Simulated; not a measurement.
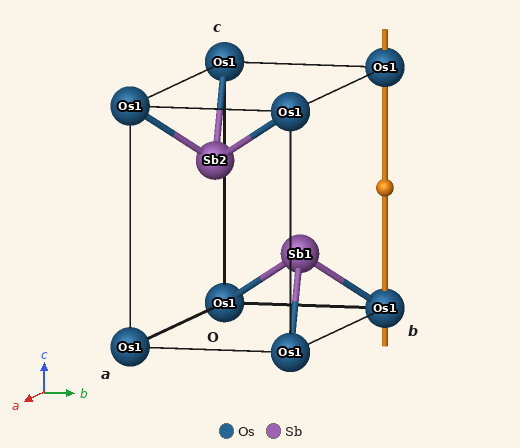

Crystal: Sb₂Os, the geometry relaxed with DFT PBEsol, scalar-relativistic, plane waves, PAW; the starting structure was generated, so it need not be a known form of this composition. The coloured rod is the axis of a symmetry operation of the crystal, the small sphere its inversion point. Symmetry computed with spglib at a tolerance of 0.002 Å; standard conventional cell.

a = 3.644 Å, b = 3.644 Å, c = 5.788 Å, α = 90.00°, β = 90.00°, γ = 120.00°.

| atom | x | y | z |
| --- | --- | --- | --- |
| Os1 | 0.0000 | 0.0000 | 0.0000 |
| Sb1 | 0.3333 | 0.6667 | 0.2797 |
| Sb2 | 0.6667 | 0.3333 | 0.7203 |

Take the operation x, y, z → y−1, −x+y, −z+1.

What kind of operation is it, and where does it lie?

Answer. It is a −3 rotoinversion axis with its inversion point at (0, 1, 1/2), along [0 0 1].

Onto which atom does it carry each atom (up to whole multiples of a, b and c)?

Answer. Os1 → Os1, Sb1 → Sb2, Sb2 → Sb1.

The PBEsol cell relaxation behind this (3 atoms in its input) took 27 s (wall time) on 4 threads (processor not recorded). The program was a development build.
